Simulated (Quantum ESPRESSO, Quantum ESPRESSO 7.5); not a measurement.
# graphene, layer by layer

Aim: screening, gap and ionisation potential of graphene against the number of layers.

Program: Quantum ESPRESSO 7.5. Level of theory: plane-wave DFT, PBE, GBRV ultrasoft pseudopotentials (geometry by pw.x at PBE-D3(BJ), GBRV ultrasoft). Results are calculated unless marked as measured.

## 1. The structure

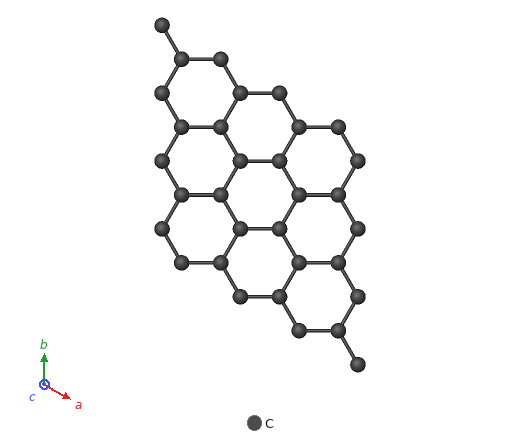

The cell as given, from above (carbon dark grey). 4×4×1 cells are drawn.

The cell holds 2 atoms: 2 C. Cell: a = 2.467 Å, b = 2.467 Å, c = 17.000 Å, α = 90.0°, β = 90.0°, γ = 120.0°. It derives from C. Vacuum lies along c.

## 2. Variable-cell relaxation, 1 layer

Cell and atoms are relaxed with a D3(BJ) correction; only the in-plane cell moves (cell_dofree = 2Dxy), and the cutoff is raised for the stress.

The input, n1.relax.in:

```
&control
  prefix = 'n1.relax'
  outdir = './out'
  pseudo_dir = './pseudo'
  nstep = 50
  forc_conv_thr = 0.0004
  calculation = 'vc-relax'
  etot_conv_thr = 1e-06
/
&system
  ibrav = 0
  nat = 2
  ntyp = 1
  ecutwfc = 50
  ecutrho = 250
  vdw_corr = 'grimme-d3'
  dftd3_version = 4
  occupations = 'smearing'
  smearing = 'fd'
  degauss = 0.004
/
&electrons
  conv_thr = 1e-09
  mixing_beta = 0.4
  electron_maxstep = 120
  mixing_mode = 'plain'
/
&ions
/
&cell
  cell_dofree = '2Dxy'
  press_conv_thr = 0.3
/
ATOMIC_SPECIES
  C   12.0110  c_pbe_v1.2.uspp.F.UPF
CELL_PARAMETERS angstrom
  2.46700000000000 0.00000000000000 0.00000000000000
  -1.23350000000000 2.13648467113621 0.00000000000000
  0.00000000000000 0.00000000000000 17.00000000000000
ATOMIC_POSITIONS crystal
  C   0.666666666667 0.333333333333 0.500000000000
  C   0.333333333333 0.666666666667 0.500000000000
K_POINTS automatic
  12 12 1 0 0 0
```

Command:

```console
$ OMP_NUM_THREADS=1 mpirun -n 2 pw.x -nk 2 -in n1.relax.in > n1.relax.out
```

What it wrote:

```text
Program PWSCF v.7.5 starts
[citation notice left out]

     Parallel version (MPI & OpenMP), running on       2 processor cores
     Number of MPI processes:                 2
     Threads/MPI process:                     1

     MPI processes distributed on     1 nodes
[...]
Current dimensions of program PWSCF are:
     Max number of different atomic species (ntypx) = 10
     Max number of k-points (npk) =  40000
     Max angular momentum in pseudopotentials (lmaxx) =  4
     Message from routine setup:
     using ibrav=0 with symmetry is DISCOURAGED, use correct ibrav instead

     K-points division:     npool     =       2
     Subspace diagonalization in iterative solution of the eigenvalue problem:
     a serial algorithm will be used

     G-vector sticks info
     --------------------
     sticks:   dense  smooth     PW     G-vecs:    dense   smooth      PW
     Sum         379     301     91                40367    29005    5115

     Using Slab Decomposition

     bravais-lattice index     =            0
     lattice parameter (alat)  =       4.6620  a.u.
     unit-cell volume          =     604.6645 (a.u.)^3
     number of atoms/cell      =            2
     number of atomic types    =            1
     number of electrons       =         8.00
     number of Kohn-Sham states=            8
     kinetic-energy cutoff     =      50.0000  Ry
     charge density cutoff     =     250.0000  Ry
     scf convergence threshold =      1.0E-09
     mixing beta               =       0.4000
     number of iterations used =            8  plain     mixing
     energy convergence thresh.=      1.0E-06
     force convergence thresh. =      4.0E-04
     press convergence thresh. =      3.0E-01
     Exchange-correlation= SLA  PW   PBE  PBE
                           (   1   4   3   4   0   0   0)
     nstep                     =           50

     celldm(1)=   4.661954  celldm(2)=   0.000000  celldm(3)=   0.000000
     celldm(4)=   0.000000  celldm(5)=   0.000000  celldm(6)=   0.000000

     crystal axes: (cart. coord. in units of alat)
               a(1) = (   1.000000   0.000000   0.000000 )
               a(2) = (  -0.500000   0.866025   0.000000 )
               a(3) = (   0.000000   0.000000   6.890961 )

     reciprocal axes: (cart. coord. in units 2 pi/alat)
               b(1) = (  1.000000  0.577350 -0.000000 )
               b(2) = (  0.000000  1.154701  0.000000 )
               b(3) = (  0.000000 -0.000000  0.145118 )

     PseudoPot. # 1 for C  read from file:
     ./pseudo/c_pbe_v1.2.uspp.F.UPF
     Pseudo is Ultrasoft + core correction, Zval =  4.0
     Generated by new atomic code, or converted to UPF format
     Using radial grid of  721 points,  4 beta functions with:
                l(1) =   0
                l(2) =   0
                l(3) =   1
                l(4) =   1
     Q(r) pseudized with  8 coefficients,  rinner =    1.100   1.100   1.100

     atomic species   valence    mass     pseudopotential
     C                 4.00    12.01100     C ( 1.00)

     24 Sym. Ops., with inversion, found

   Cartesian axes

     site n.     atom                  positions (alat units)
         1        C      tau(   1) = (   0.5000000   0.2886751   3.4454803  )
         2        C      tau(   2) = (  -0.0000000   0.5773503   3.4454803  )

     --------------------------------------------
     DFT-D3 Dispersion Correction (3-body terms):
     --------------------------------------------
       Reference C6 values for interpolation:

         atom   Coordination number   C6
         C          0.000            98.23
         C          0.987            86.49
         C          1.998            58.72
         C          2.999            51.56
         C          3.984            36.41

       Values used:

         atom   Coordination number  R0_AB[au]  C6      C8
         C          3.304            2.750     48.48   1402.26
         C          3.304            2.750     48.48   1402.26

         Molecular C6 ( Ry / a.u.^6 ) =       193.94

     number of k points=    19  Fermi-Dirac smearing, width (Ry)=  0.0040
                       cart. coord. in units 2pi/alat
        k(    1) = (   0.0000000   0.0000000   0.0000000), wk =   0.0138889
        k(    2) = (   0.0000000   0.0962250   0.0000000), wk =   0.0833333
        k(    3) = (   0.0000000   0.1924501   0.0000000), wk =   0.0833333
        k(    4) = (   0.0000000   0.2886751   0.0000000), wk =   0.0833333
        k(    5) = (   0.0000000   0.3849002   0.0000000), wk =   0.0833333
        k(    6) = (   0.0000000   0.4811252   0.0000000), wk =   0.0833333
        k(    7) = (   0.0000000  -0.5773503   0.0000000), wk =   0.0416667
        k(    8) = (   0.0833333   0.1443376   0.0000000), wk =   0.0833333
        k(    9) = (   0.0833333   0.2405626   0.0000000), wk =   0.1666667
        k(   10) = (   0.0833333   0.3367877   0.0000000), wk =   0.1666667
[...]
k(   19) = (   0.3333333   0.5773503   0.0000000), wk =   0.0277778

     Dense  grid:    40367 G-vectors     FFT dimensions: (  24,  24, 162)

     Smooth grid:    29005 G-vectors     FFT dimensions: (  24,  24, 150)

     Estimated max dynamical RAM per process >      45.11 MB

     Estimated total dynamical RAM >      80.37 MB

     Initial potential from superposition of free atoms

     starting charge       7.9999, renormalised to       8.0000

     negative rho (up, down):  1.599E-04 0.000E+00
     Starting wfcs are    8 randomized atomic wfcs

     total cpu time spent up to now is        0.5 secs

     per-process dynamical memory:    32.5 Mb

     Self-consistent Calculation

     iteration #  1     ecut=    50.00 Ry     beta= 0.40
     Davidson diagonalization with overlap
     ethr =  1.00E-02,  avg # of iterations =  6.1

     negative rho (up, down):  8.676E-05 0.000E+00

     total cpu time spent up to now is        1.2 secs

     total energy              =     -23.00097202 Ry
     estimated scf accuracy    <       0.19502024 Ry

     iteration #  2     ecut=    50.00 Ry     beta= 0.40
[...]
negative rho (up, down):  9.872E-05 0.000E+00

[...]
total energy              =     -22.98787147 Ry
     estimated scf accuracy    <       0.03924542 Ry

     iteration #  3     ecut=    50.00 Ry     beta= 0.40
[...]
negative rho (up, down):  9.228E-05 0.000E+00

[...]
total energy              =     -22.99440383 Ry
     estimated scf accuracy    <       0.00091899 Ry

[...]
number of bfgs steps    =   1

     enthalpy           old  =     -22.9944791297 Ry
     enthalpy           new  =     -22.9944814861 Ry

     CASE: enthalpy          _new < enthalpy          _old

     new trust radius        =       0.0013449233 bohr
     new conv_thr            =            1.0E-11 Ry

     new unit-cell volume =    604.03327 a.u.^3 (    89.50850 Ang^3 )
     density =      0.44565 g/cm^3

CELL_PARAMETERS (angstrom)
   2.465712029   0.000000000   0.000000000
  -1.232856015   2.135369256   0.000000000
   0.000000000   0.000000000  17.000000000

ATOMIC_POSITIONS (crystal)
C                0.6666666667        0.3333333333        0.5000000000
C                0.3333333333        0.6666666667        0.5000000000

[...]
NEW-OLD atomic charge density approx. for the potential
     New effective cutoffs (rho, wfc):  250.06   50.04

     negative rho (up, down):  1.457E-05 0.000E+00

     total cpu time spent up to now is        7.6 secs

     per-process dynamical memory:    47.0 Mb

     Self-consistent Calculation

     iteration #  1     ecut=    50.00 Ry     beta= 0.40
     Davidson diagonalization with overlap
     ethr =  1.00E-06,  avg # of iterations =  2.0

     Threshold (ethr) on eigenvalues was too large:
     Diagonalizing with lowered threshold

     Davidson diagonalization with overlap
     ethr =  2.39E-09,  avg # of iterations =  1.2

     negative rho (up, down):  1.429E-05 0.000E+00

     total cpu time spent up to now is        8.5 secs

     total energy              =     -22.99448260 Ry
     estimated scf accuracy    <       0.00000019 Ry

[...]
iteration #  5     ecut=    50.00 Ry     beta= 0.40
[...]
negative rho (up, down):  1.388E-05 0.000E+00

[...]
End of self-consistent calculation

[...]
the Fermi energy is    -2.0265 ev

!    total energy              =     -22.99448260 Ry
     estimated scf accuracy    <          7.9E-13 Ry
     smearing contrib. (-TS)   =      -0.00015403 Ry
     internal energy E=F+TS    =     -22.99432857 Ry

     The total energy is F=E-TS. E is the sum of the following terms:
     one-electron contribution =    -184.01693379 Ry
     hartree contribution      =      93.32038826 Ry
     xc contribution           =      -7.26677155 Ry
     ewald contribution        =      74.98217938 Ry
     DFT-D3 Dispersion         =      -0.01319087 Ry

     convergence has been achieved in   5 iterations

     negative rho (up, down):  1.388E-05 0.000E+00

     Forces acting on atoms (cartesian axes, Ry/au):

     atom    1 type  1   force =     0.00000000    0.00000000    0.00000000
     atom    2 type  1   force =     0.00000000    0.00000000    0.00000000

     Total force =     0.000000     Total SCF correction =     0.000000

     Computing stress (Cartesian axis) and pressure

     negative rho (up, down):  1.388E-05 0.000E+00
          total   stress  (Ry/bohr**3)                   (kbar)     P=       -0.14
  -0.00000105   0.00000000  -0.00000000           -0.15        0.00       -0.00
   0.00000000  -0.00000105   0.00000000            0.00       -0.15        0.00
   0.00000000   0.00000000  -0.00000075            0.00        0.00       -0.11

     Energy error            =      1.1E-06 Ry
     Gradient error          =      0.0E+00 Ry/Bohr
     Cell gradient error     =      1.5E-01 kbar

     number of scf cycles    =   3
     number of bfgs steps    =   2

     enthalpy           old  =     -22.9944814861 Ry
     enthalpy           new  =     -22.9944826030 Ry

     CASE: enthalpy          _new < enthalpy          _old

     new trust radius        =       0.0002999817 bohr
     new conv_thr            =            1.0E-11 Ry

     new unit-cell volume =    603.95955 a.u.^3 (    89.49757 Ang^3 )
     density =      0.44570 g/cm^3

CELL_PARAMETERS (angstrom)
   2.465561550   0.000000000   0.000000000
  -1.232780775   2.135238937   0.000000000
   0.000000000   0.000000000  17.000000000

ATOMIC_POSITIONS (crystal)
C                0.6666666667        0.3333333333        0.5000000000
C                0.3333333333        0.6666666667        0.5000000000

[...]
NEW-OLD atomic charge density approx. for the potential
     New effective cutoffs (rho, wfc):  250.09   50.05

     negative rho (up, down):  1.395E-05 0.000E+00

     total cpu time spent up to now is       10.6 secs

     per-process dynamical memory:    47.0 Mb

[...]
!    total energy              =     -22.99448264 Ry
[...]
Total force =     0.000000     Total SCF correction =     0.000000
[...]
Self-consistent Calculation

     iteration #  1     ecut=    50.00 Ry     beta= 0.40
     Davidson diagonalization with overlap
     c_bands:  2 eigenvalues not converged
     ethr =  1.00E-06,  avg # of iterations = 18.4

     negative rho (up, down):  8.840E-05 0.000E+00

     total cpu time spent up to now is       14.9 secs

     total energy              =     -22.99866225 Ry
     estimated scf accuracy    <       0.20256582 Ry

[...]
iteration # 10     ecut=    50.00 Ry     beta= 0.40
[...]
negative rho (up, down):  1.413E-05 0.000E+00

[...]
End of self-consistent calculation

          k = 0.0000 0.0000 0.0000 (  3589 PWs)   bands (ev):

   -21.5271  -9.6430  -5.0709  -5.0709   1.2373   2.0596   2.3940   3.7940

          k =-0.0000 0.0963 0.0000 (  3601 PWs)   bands (ev):

   -21.3632  -9.4471  -5.7208  -5.4095   1.4602   2.2850   2.6217   4.0189

          k =-0.0000 0.1926 0.0000 (  3625 PWs)   bands (ev):

   -20.8735  -8.8649  -7.3565  -6.2022   2.1289   2.9598   3.3049   4.6916

          k =-0.0000 0.2888 0.0000 (  3611 PWs)   bands (ev):

   -20.0636  -9.4526  -7.9155  -7.0819   3.2412   4.0672   4.4429   5.2110

          k =-0.0000 0.3851 0.0000 (  3617 PWs)   bands (ev):

   -18.9458 -11.6536  -7.8151  -6.6492   2.8813   4.7846   5.6720   5.7028

          k =-0.0000 0.4814 0.0000 (  3627 PWs)   bands (ev):

   -17.5511 -13.7517  -8.2879  -5.2289   0.7501   5.4505   6.7954   7.6654

[...]
the Fermi energy is    -2.0258 ev

!    total energy              =     -22.99448229 Ry
     estimated scf accuracy    <          9.0E-13 Ry
     smearing contrib. (-TS)   =      -0.00015403 Ry
     internal energy E=F+TS    =     -22.99432825 Ry

     The total energy is F=E-TS. E is the sum of the following terms:
     one-electron contribution =    -184.03987997 Ry
     hartree contribution      =      93.33203520 Ry
     xc contribution           =      -7.26703719 Ry
     ewald contribution        =      74.99374498 Ry
     DFT-D3 Dispersion         =      -0.01319127 Ry

     convergence has been achieved in  10 iterations

     negative rho (up, down):  1.413E-05 0.000E+00

     Forces acting on atoms (cartesian axes, Ry/au):

     atom    1 type  1   force =     0.00000000   -0.00000000    0.00000000
     atom    2 type  1   force =    -0.00000000    0.00000000    0.00000000

     Total force =     0.000000     Total SCF correction =     0.000000

     Computing stress (Cartesian axis) and pressure

     negative rho (up, down):  1.413E-05 0.000E+00
          total   stress  (Ry/bohr**3)                   (kbar)     P=       -0.04
  -0.00000001   0.00000000   0.00000000           -0.00        0.00        0.00
   0.00000000  -0.00000001   0.00000000            0.00       -0.00        0.00
   0.00000000   0.00000000  -0.00000075            0.00        0.00       -0.11

[...]
=------------------------------------------------------------------------------=
   JOB DONE.
=------------------------------------------------------------------------------=
```

Elapsed: 20 s, on 2 MPI ranks of Arm Neoverse V1, shared host; peak memory 0.18 GiB; 40 s of CPU time.

Little changed from the start: no atom moved by 0.005 Å and no cell edge by 0.1 %.

 The last row is no step: it is a fresh SCF in the final cell with a new plane-wave basis, +0 meV from the row before.

Read from the output:

```
free energy             : -312.8559 eV
energy at zero smearing : -312.8548 eV
Fermi energy            : -2.026 eV
```

(Continued in part 2 of 6.)

[Logs are printed without paths, hosts, clocks, repeated set-up lines and the standing remarks that a program may print on its own settings, such as how far it seeks lower states.]

[Hosts, paths, dates, database ids (printed as entryN), source tags and the programs' standing remarks are cut or masked in the printed files.]

[Maps of the electrostatic potential energy from the unnamed code leave out the sawtooth potential of an applied field or a dipole correction, so their vacuum need not be flat; planar profiles and work functions include it.]
